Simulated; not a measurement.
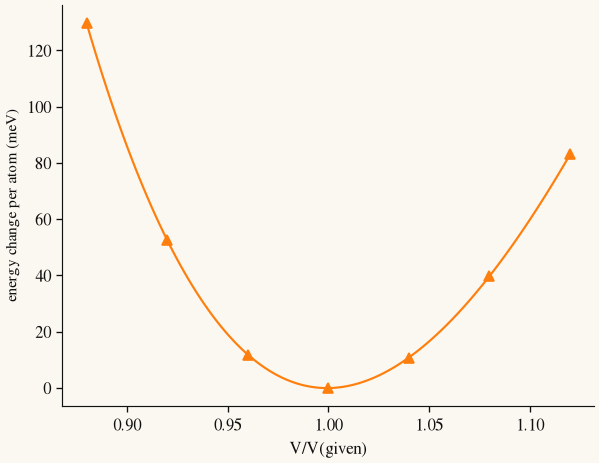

The picture above shows the energy change per atom against V/V(given) for Co, space group P6/mmm (No. 191).

Cell as given: a = 3.963 Å, b = 3.963 Å, c = 2.439 Å, α = 90.00°, β = 90.00°, γ = 120.00°; 3 atoms.

How it was computed, with an electronic-structure code: plane-wave DFT, scalar-relativistic PAW made under PBE with cores redone for the functional, no dispersion; the given relaxed cell is scaled uniformly, energy at zero smearing counts from the unscaled cell, pressure at the given Fermi-Dirac smearing is positive in compression. Level: PBE, spin-polarised. The state reached is ferromagnetic.

wave cutoff 420 eV; smearing width 0.05 eV; k mesh 10×10×14.

V(given) is 11.06 Å³/atom.

This calculation gives: equilibrium volume 11.05 Å³/atom and bulk modulus 206 GPa.

Now the level changes from PBE with spin to PBE without spin, each curve being scaled from that level's own relaxed cell. The second calculation uses k mesh 11×11×15 and smearing width 0.1 eV. Predict the effect.

The equilibrium volume falls from 11.05 to 10.53 Å³/atom (−4.7 %) and the bulk modulus rises from 206 to 242 GPa (+17 %). The moments swell the lattice: the magnetovolume effect.

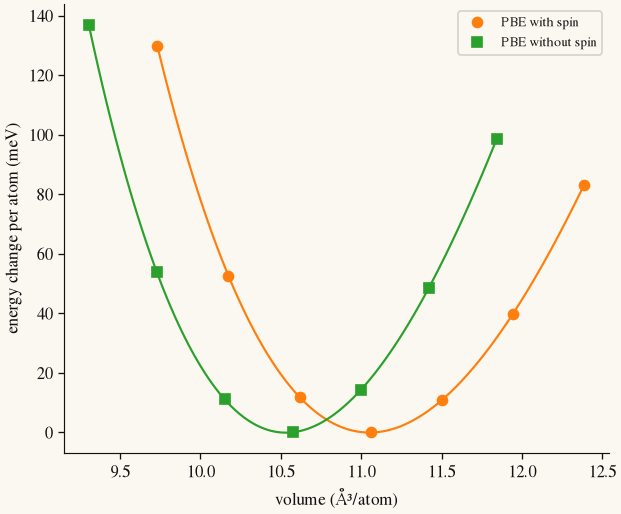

The two results together.

For PBE with spin, limits of the calculation: search for a lower magnetic state is off.

For PBE without spin, limits of the calculation: held non-magnetic: a magnetic state may lie lower.

V0 and the bulk modulus come from third-order Birch–Murnaghan fits.

Cost: 14 timed runs behind this (PBE equation of state; inputs of 3 atoms) needed 10 to 59 s of wall time each (median 22 s), on one thread of Intel Xeon Platinum 8259CL (Skylake/Cascade Lake). Launch command: `dft run input.yaml --threads 1 --pin off --max-ram 3584MiB --backend cpu --events-out ev --progress --plain --runs-dir out`. The hosts were shared with other jobs. The program was a development build.
